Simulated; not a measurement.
Consider LuN.

```
Lu N
1.0
     4.80914    0.00000    0.00000
     0.00000    4.80914    0.00000
     0.00000    0.00000    4.80914
Lu N
4 4
Cartesian
  2.4046 0.0000 0.0000
  0.0000 2.4046 0.0000
  0.0000 0.0000 2.4046
  2.4046 2.4046 2.4046
  0.0000 0.0000 0.0000
  2.4046 2.4046 0.0000
  2.4046 0.0000 2.4046
  0.0000 2.4046 2.4046
```

Space group Fm-3m; a generated structure, not necessarily the stable one; changed on purpose from its base cell (volume × 1.03); computed pressure about −5 GPa in this cell.

These are results of an electronic-structure code, DFT PBE, scalar-relativistic, plane waves, PAW, not measurements.

Question: What can the converged valence pseudo-density and electron localisation function tell about the bonding?

Answer: Lu–N (2.40 Å): the density is about 0.37 e/Å³ at the midpoint; the ELF peaks at about 0.80 in the valence shell of N, 0.7 Å from its nucleus, and drops to about 0.15 between the two atoms; no shared electron pair shows on this line.

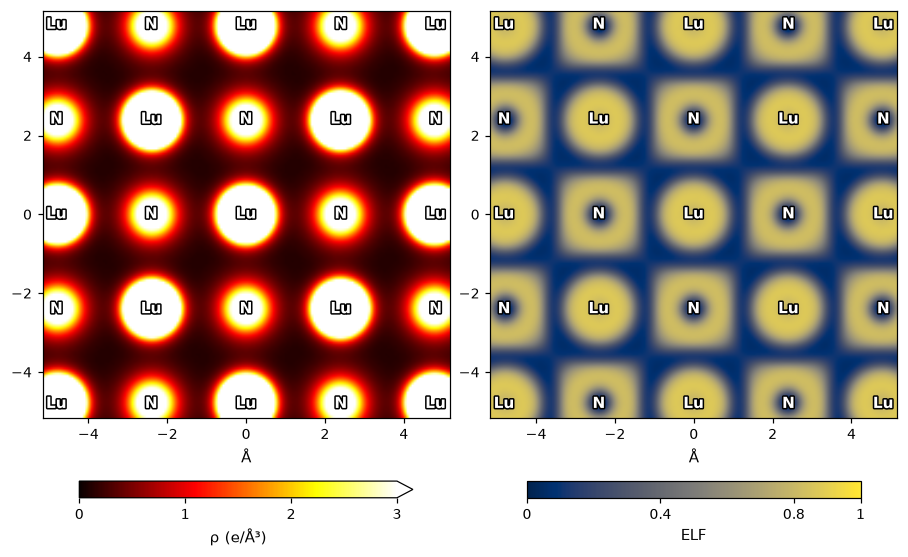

Computed valence pseudo-density and electron localisation function on the (100) plane of the conventional cell, in this order. 

The PBE single point behind this (2 atoms in its input) took 6.4 s of wall time on one thread of Arm Neoverse V1, with a peak memory of 0.35 GiB. Command: `dft run input.yaml --threads 1 --pin off --max-ram 2560MiB --backend cpu --events-out ev --progress --plain --runs-dir out`. The host was shared, and the program was a development build.
